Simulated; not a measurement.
# GW calculation, with input and output: InGaP2

System: InGaP2 (4 atoms in the cell).
Method: G0W0 on r2SCAN, plane waves, PAW, no spin polarisation.

The structure was built on a prototype by a generator; it need not be a known phase. The geometry comes from this level: r2SCAN. It belongs to a series of runs on one base structure; here: bands and screening cutoff. Figures and captions count atoms from 1; the log counts them from 0 in places.

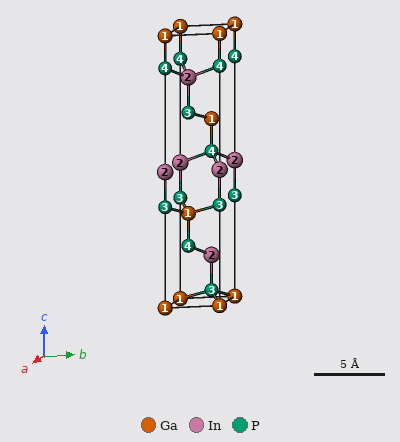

The input geometry (ball-and-stick view of the cell 3 times as large as that of the calculation, set on its symmetry axes, seen slightly off an axis; atoms are numbered from 1 in the order of the input). Near neighbours in the crystal (not all of them lie inside the picture): Ga has 4 P at 2.35 to 2.43 Å; In has 4 P at 2.50 to 2.55 Å; P has 3 Ga at 2.43 Å and 1 In at 2.55 Å; P has 1 Ga at 2.35 Å and 3 In at 2.50 Å.

## Key numbers

- outcome: converged
- space group (tolerance 0.01 Å): R3m (160)
- electrons treated: 36
- free energy: −10921.9430 eV
- Fermi energy: 6.838 eV
- gap on the k-point mesh: 1.08 eV
- quasiparticle gap on the mesh: 1.57 eV
- hardware: 2 threads of Arm Neoverse V1, 24 GiB of memory available, shared host
- wall time: 2.3 min (CPU time 4.4 min)
- peak memory: 1 GiB

## Remarks

The GW levels are not extrapolated in basis or mesh.

## The input
```yaml
crystal:
  lattice:
    - [2.0074136495, 1.1589808109, 6.5849268816]
    - [-2.0074136495, 1.1589808109, 6.5849268816]
    - [0.0, -2.3179616218, 6.5849268816]
  atoms:
    - { symbol: Ga, position: [0.999778476, -0.000221524, -0.000221524] }
    - { symbol: In, position: [0.4994194894, 0.4994194894, 0.4994194894] }
    - { symbol: P, position: [0.3701244846, 0.3701244846, 0.3701244846] }
    - { symbol: P, position: [0.88067755, 0.88067755, 0.88067755] }
kpoints:
  mp_grid: { grid: [4, 4, 4] }
hamiltonian:
  xc: r2scan
scf:
  occupations: { method: fixed }
gw:
  n_empty_bands: 149
  ecut_chi: 80
  qp_bands: [v2, c2]
  qp_kpoints: band_edges
  screening: { model: contour_deformation }
```

Launch command:
```bash
dft run input.yaml --threads 2 --pin off --max-ram 3686MiB --backend cpu --events-out ev --progress --plain --runs-dir out
```

## The program's output
```
Engine: dft, aarch64-unknown-linux-gnu
Pseudopotentials: kind: paw
Pseudopotential: Ga, paw, valence charge 13, recommended cutoff 500 eV (meta_gga), Ga.paw
Pseudopotential: In, paw, valence charge 13, recommended cutoff 500 eV (meta_gga), In.paw
Pseudopotential: P, paw, valence charge 5, recommended cutoff 500 eV (meta_gga), P.paw
Functional definition: r2SCAN
  parameter k0 = 0.174
  parameter k1 = 0.065
  parameter a1 = 4.9479
  exchange = r2scan_x(k0 = k0, k1 = k1, a1 = a1)
  correlation = r2scan_c
Crystal: 4 atoms, lattice volume = 91.921 Å³
Basis set: ecut = 500 eV, 2383 PW (Γ), exchange–correlation on 216×216×216 points (64 copies of the dense FFT grid, shifted against one another)
Bands: 22, of which v1, the nominal top of the filled ones, is band 18 counted from 1 (17 counted from 0)
Symmetry: 6 space group operations
Space group: R3m (ITA 160), of the structure as read, at distance tolerance 4.5e-5 Å
k-points: 13 of 64 (time reversal used)
Non-local potential: Ga, projectors of the file, l = 0: 2, l = 1: 2, l = 2: 3, l = 3: 1
Non-local potential: In, projectors of the file, l = 0: 2, l = 1: 2, l = 2: 2, l = 3: 2
Non-local potential: P, projectors of the file, l = 0: 2, l = 1: 2, l = 2: 2
PAW form: soft (Blöchl's): semilocal exchange-correlation on the pseudo side does not see the compensation charge
PAW frozen core: Ga, regenerated for the run's functional (the file was generated under x = pbe(κ = 0.804, μ = 0.2195149727645171), c = pbe(β = 0.06672455060314922))
PAW frozen core: In, regenerated for the run's functional (the file was generated under x = pbe(κ = 0.804, μ = 0.2195149727645171), c = pbe(β = 0.06672455060314922))
PAW frozen core: P, regenerated for the run's functional (the file was generated under x = pbe(κ = 0.804, μ = 0.2195149727645171), c = pbe(β = 0.06672455060314922))
PAW one-centre angular grid: Ga, 590 points (default); XC on 160 Gauss nodes
PAW one-centre angular grid: In, 590 points (default); XC on 289 of its mesh's 2783 points in the sphere
PAW one-centre angular grid: P, 302 points (default); XC on 160 Gauss nodes
Initial density: superposition of atomic densities (neutral atoms: chi_scale 0, normalization atom), corrected by the library's trained network
Initial wavefunctions: pseudopotential atomic-orbital guess
Functional: x = r2scan, c = r2scan; τ floored in thin density (d = 2e-4 eV/Å³)
SCF iter   1: F=—  HF=-10921.924472 eV  |F-HF|=—  |Δ(HF+E_count)|=         —  Δρ=7.96e-3  dr2=3.48e-2  dr2_τ=1.93e-2  ethr=1.77e-3  ⟨swp⟩=5.1  Hψ=1269  notcnv=0  defer=25
preconditioner: auto → Resta (q_TF=auto, 2.334 Å⁻¹)  ε∞=3.6  [insulator: Δε(μ)=1.056 eV  Ē_g=14.353 eV  n_scr=22 (ndim 8)  ℏωp=23.2 eV  f_vac=0.017  ε∞_Penn≈3.6]
SCF iter   2: F=—  HF=-10921.943001 eV  |F-HF|=—  |Δ(HF+E_count)|=   1.85e-2  Δρ=2.64e-3  dr2=4.02e-3  dr2_τ=1.70e-4  ethr=9.65e-5  ⟨swp⟩=3.0  Hψ=671  notcnv=0  defer=26
SCF iter   3: F=—  HF=-10921.942788 eV  |F-HF|=—  |Δ(HF+E_count)|=   2.13e-4  Δρ=1.79e-3  dr2=1.49e-3  dr2_τ=2.45e-5  ethr=1.12e-5  ⟨swp⟩=2.3  Hψ=550  notcnv=0  defer=26
SCF iter   4: F=—  HF=-10921.942975 eV  |F-HF|=—  |Δ(HF+E_count)|=   1.86e-4  Δρ=3.17e-4  dr2=7.72e-5  dr2_τ=2.53e-6  ethr=4.13e-6  ⟨swp⟩=3.0  Hψ=546  notcnv=0  defer=26
SCF iter   5: F=—  HF=-10921.943001 eV  |F-HF|=—  |Δ(HF+E_count)|=   2.64e-5  Δρ=7.30e-5  dr2=5.12e-6  dr2_τ=3.33e-7  ethr=2.14e-7  ⟨swp⟩=3.0  Hψ=532  notcnv=0  defer=25
SCF iter   6: F=—  HF=-10921.943005 eV  |F-HF|=—  |Δ(HF+E_count)|=   3.34e-6  Δρ=1.70e-5  dr2=5.45e-7  dr2_τ=1.51e-8  ethr=1.42e-8  ⟨swp⟩=2.5  Hψ=502  notcnv=0  defer=25
SCF iter   7: F=-10921.943005 eV  HF=-10921.943005 eV  |F-HF|=1.04e-8  |Δ(HF+E_count)|=   1.41e-7  Δρ=4.69e-6  dr2=2.74e-8  dr2_τ=1.53e-9  ethr=2.78e-10  ⟨swp⟩=8.5  Hψ=1350  notcnv=0
SCF 1 converged in 7 iterations: F = -10921.943005 eV  dr2 = 2.74e-8
  greatest PAW one-centre occupation: 0.994 electrons in one spin orbital (limit 2), on the Ga atom at site 0 (counted from 0), in its partial waves of l = 2
NSCF: frozen V_eff on 13 k-points
G₀W₀ screening: q 1/13
G₀W₀ screening: q 2/13 (q-point 5)
G₀W₀ screening: q 3/13 (q-point 2)
G₀W₀ screening: q 4/13
G₀W₀ screening: q 5/13 (q-point 6)
G₀W₀ screening: q 6/13 (q-point 9)
G₀W₀ screening: q 7/13 (q-point 10)
G₀W₀ screening: q 8/13 (q-point 11)
G₀W₀ screening: q 9/13 (q-point 12)
G₀W₀ screening: q 10/13 (q-point 3)
G₀W₀ screening: q 11/13 (q-point 7)
G₀W₀ screening: q 12/13 (q-point 8)
G₀W₀ screening: q 13/13
G₀W₀ self-energy: k 1/6
G₀W₀ self-energy: k 2/6
G₀W₀ self-energy: k 3/6
G₀W₀ self-energy: k 4/6
G₀W₀ self-energy: k 5/6
G₀W₀ self-energy: k 6/6
NSCF: frozen V_eff on 1 k-points
NSCF: frozen V_eff on 1 k-points
NSCF: frozen V_eff on 1 k-points
SCF converged after 7 iterations
Free energy (F): -10921.943005 eV
Harris-Foulkes:  -10921.943005 eV  (|F-HF|=1.04e-8)
Internal energy: -10921.943005 eV  (E = F + TS)
E sigma→0 (E₀):  -10921.943005 eV
Fermi energy:    6.838055 eV
--- Per-component energies (eV) ---
  E_band       = -133.641462
  E_kinetic    = 498.342258
  E_local      = -3634.783341  (includes V_loc(G=0)·N_el)
  E_nonlocal   = 862.443923
  E_hartree    = 1588.275894
  E_xc         = -379.515249
  E_vxc        = -295.386410  (∫ρ·V_xc dr)
  E_paw        = -7342.056959  (= ΣΔE_a)
  E_vpaw       = -756.998251  (= ΣTr[D̂ρ^β])
  E_aug_tail   = -0.000028  (compensation charges beyond the density's cutoff)
  E_vtau       = 16.190264  (kinetic-family band-sum trace: ∫τ·v_τ [+ j·A + Jᵃ·Aᵃ] dr)
  E_ewald      = -2514.780295
  E_core_change = 0.130792  (= ΣΔE_core)
  E_smearing   = -0.000000  (= −TS)
  E_closure    = 0.000000  (closes the sum)
  Σ components = -10921.943005   (vs F -10921.943005, Δ=0.00e0)
--- Band table (eV; the first three rows and the last of 13) ---
  k-point 0: bands = ["-8.4142", "-8.3388", "-8.3388", "-8.2676", "-8.2676", "-7.9874", "-7.9179", "-7.9179", "-7.7529", "-7.7529", "-5.6759", "-3.7142", "0.3936", "5.5663", "5.5663", "6.6335", "6.8381", "6.8381", "7.9216", "8.9310", "10.9200", "10.9200"]
  k-point 1: bands = ["-8.4112", "-8.3592", "-8.3247", "-8.2736", "-8.2642", "-8.0278", "-7.9046", "-7.8817", "-7.7734", "-7.7447", "-4.9823", "-3.3003", "0.6958", "3.1310", "3.8122", "4.9682", "5.6927", "5.8442", "9.3823", "10.2259", "10.6333", "12.2256"]
  k-point 2: bands = ["-8.4152", "-8.3737", "-8.3131", "-8.2793", "-8.2581", "-8.0810", "-7.8751", "-7.8563", "-7.7875", "-7.7245", "-3.5773", "-3.2967", "0.5878", "1.2882", "3.6099", "3.7676", "4.5361", "5.1243", "9.0786", "10.0083", "11.5737", "11.7695"]
  k-point 12: bands = ["-8.4106", "-8.3377", "-8.3377", "-8.2667", "-8.2667", "-7.9974", "-7.9196", "-7.9196", "-7.7535", "-7.7535", "-5.0861", "-4.7433", "2.8005", "3.1498", "5.7912", "5.7912", "6.4387", "6.4387", "8.3840", "9.6671", "11.4175", "11.4175"]
--- G₀W₀: contour deformation, 7 samples at zero and on the imaginary axis and 1 off it, 64 q-points, 149 empty bands' worth ---
  eigenvalues of the whole cell's RPA ε∞ on this k-mesh (on a slab, of 1 + 4πα/V) = 11.3019, 14.7757, 14.7757; static W/v taken at q = 0 is 0.067514
  bands read: the sum over 167 bands ends inside a degenerate multiplet in 1 slot, whose members it reads at an even weight; the widest, k=0: bands 167 to 168 (counted from 1) at 1/2 each
  gw.qp_kpoints: band_edges: 6 of 13 stored k-points solved, in 1 pass; an edge of the gap read off the rows below is read off those points alone
    valence top: of the k-points left out ik 10 came nearest to being solved in a further pass, in band 18 (counted from 1, as in the quasiparticle table): it holds the edge there only if its correction is more favourable than any solved in that band by at least 0.669 eV; those differ by 0.070 eV
    conduction bottom: of the k-points left out ik 9 came nearest to being solved in a further pass, in band 19 (counted from 1, as in the quasiparticle table): it holds the edge there only if its correction is more favourable than any solved in that band by at least 0.736 eV; those differ by 0.184 eV
    ik  band        ε_KS         Σx   Σc(E_QP)       V_xc       Z   E_QP_lin       E_QP  E_QP is
     0    17      6.8381   -17.0186     1.5313   -15.3145  0.7661     6.6647     6.6652  root
     0    18      6.8381   -17.0186     1.5313   -15.3145  0.7661     6.6647     6.6652  root
     0    19      7.9216   -10.1079    -3.5798   -14.0038  0.7806     8.2395     8.2377  root
     0    20      8.9310    -9.0605    -3.8609   -13.1411  0.7848     9.1514     9.1506  root
     3    17      6.0782   -16.3328     1.4838   -14.6689  0.7655     5.8976     5.8981  root
     3    18      6.2165   -16.5846     1.6628   -14.7191  0.7637     6.0130     6.0138  root
     3    19      8.8370    -8.7431    -3.7390   -12.7625  0.7817     9.1189     9.1174  root
     3    20      9.6483    -7.5965    -3.9040   -11.6745  0.7842     9.8229     9.8223  root
     6    17      5.6340   -16.1803     1.6573   -14.3253  0.7617     5.4354     5.4362  root
     6    18      5.7587   -16.4271     1.8178   -14.3870  0.7603     5.5354     5.5364  root
     6    19      8.4046    -8.2129    -3.6435   -12.0713  0.7862     8.6203     8.6195  root
     6    20      8.7450    -7.0909    -3.5659   -10.7378  0.7936     8.8261     8.8260  root
     7    17      6.6545   -16.8423     1.5827   -15.0783  0.7652     6.4726     6.4732  root
     7    18      6.6545   -16.8423     1.5827   -15.0783  0.7652     6.4726     6.4732  root
     7    19      8.2869    -9.3251    -3.7012   -13.3621  0.7771     8.6250     8.6228  root
     7    20      9.5029    -9.1233    -3.9496   -13.2947  0.7814     9.7255     9.7246  root
    11    17      4.6756   -15.9217     2.0053   -13.6773  0.7523     4.4352     4.4365  root
    11    18      4.9494   -15.7560     1.9110   -13.6025  0.7542     4.7055     4.7068  root
    11    19      9.3163    -7.5319    -3.7058   -11.3997  0.7871     9.4788     9.4783  root
    11    20      9.6401    -7.4840    -3.7915   -11.4436  0.7868     9.8087     9.8082  root
    12    17      6.4387   -16.6875     1.6703   -14.8252  0.7638     6.2460     6.2467  root
    12    18      6.4387   -16.6875     1.6703   -14.8252  0.7638     6.2460     6.2467  root
    12    19      8.3840    -9.0045    -3.7920   -13.1428  0.7764     8.7327     8.7303  root
    12    20      9.6671    -8.4463    -4.0391   -12.7109  0.7838     9.8936     9.8926  root
```

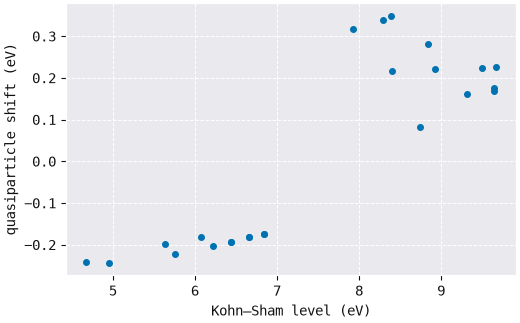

Quasiparticle corrections (linearised) against the Kohn–Sham levels, for the bands and k-points computed. On this mesh the gap goes from 1.08 to 1.57 eV.

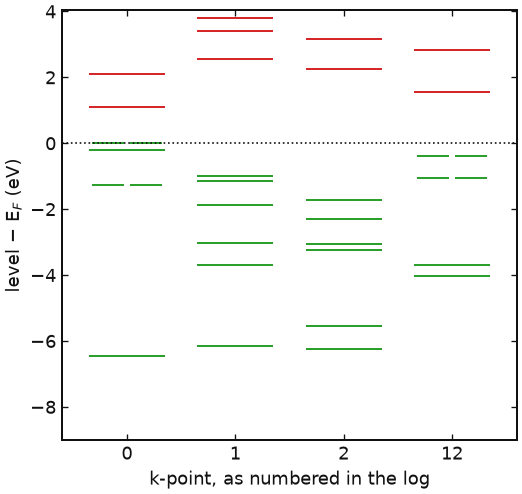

Kohn–Sham levels near the Fermi level (dotted) at the few k-points that the log prints; levels within 0.02 eV of each other stand side by side. Among these points the highest filled and lowest empty levels are 1.08 eV apart, which is the gap on the mesh.
